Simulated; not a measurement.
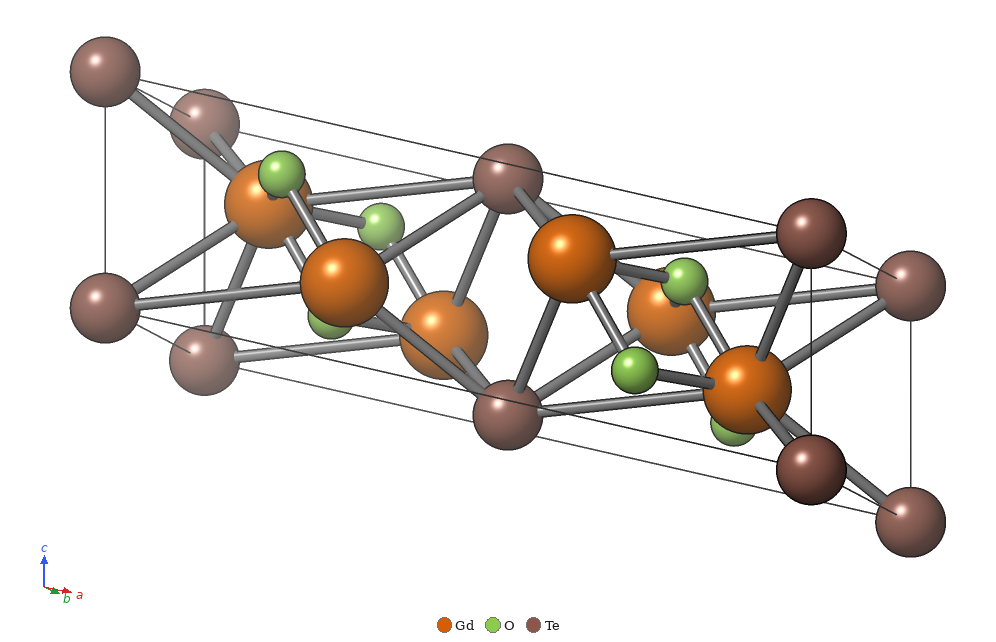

A ball-and-stick rendering, viewed from a general direction. Thin lines show the conventional unit cell, with boundary atoms drawn in all their periodic places.

Gd₂TeO₂, space group Cm (No. 8), a = 13.22 Å, b = 3.96 Å, c = 3.96 Å, α = 90.00°, β = 107.45°, γ = 90.00°.

Run with DFT r2SCAN, scalar-relativistic, plane waves, PAW and these settings: a kinetic-energy cutoff of 500 eV, k-points about 0.28 Å⁻¹ apart, Gaussian smearing of 0.05 eV, collinear spins. The state is antiferromagnetic, in a cell of 5 atoms.

**What is the band gap, if any?**

A semiconductor at this level, with a gap of 1.78 eV on the k-mesh (the true edges may lie between mesh points, so the gap can be somewhat smaller).

**State the hydrostatic pressure.**

The computed pressure is 0.0 GPa, close to zero.

Its origin is a structure type known for this compound. The cell was then strained or its atoms displaced on purpose. The program was used for an electronic-structure calculation on it.

The r2SCAN single point behind this (5 atoms in its input) needed 89 s of wall time on 4 threads of Arm Neoverse V2, with a peak memory of 1.7 GiB. The host was shared with other jobs. The program was a development build.
